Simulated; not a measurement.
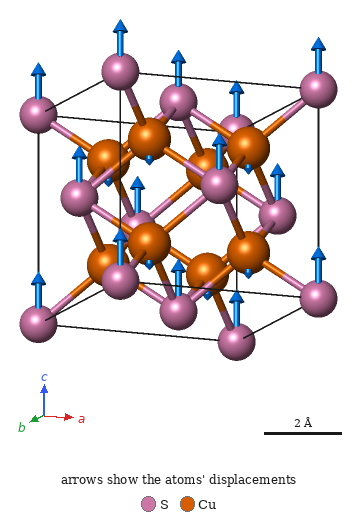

One vibrational mode of solid Cu₂S (a generated structure) at a fixed volume at the zone centre. The blue arrows are the displacements of the atoms (eigenvector over the root of the mass), of arbitrary overall length and sign. Style: ball-and-stick. Shown: the conventional cell (4 times the calculation's cell), from a free direction. Lengths and directions refer to the drawn axes.

These are results of DFT PBE, scalar-relativistic, plane waves, PAW, not measurements. (plane-wave cutoff 420 eV; k-point mesh 14 × 14 × 14; occupations fermi dirac; smearing width 0.15 eV; no spin polarisation)

The frequencies depend somewhat on the k-mesh and the smearing.

> What mode is this, and where does it lie in the spectrum?

This is the T₁u mode (triply degenerate; one member of the set is drawn) at 0.45 THz, the lowest optical level, infrared-active by symmetry. The S sublattice moves against the Cu sublattice, along c; the kinetic energy is shared as S 80 %, Cu 20 %. In this calculation the crystal has no gap, so free carriers would screen its infrared response.

The PBE phonon run behind this took 4.5 min (wall time) on one thread of Arm Neoverse N1, with a peak memory of 0.93 GiB. The command was `dft run input.yaml --threads 1 --pin off --max-ram 1228MiB --backend cpu --events-out ev --progress --plain --runs-dir out`. The host was shared, so the time is rough. The program was a development build.
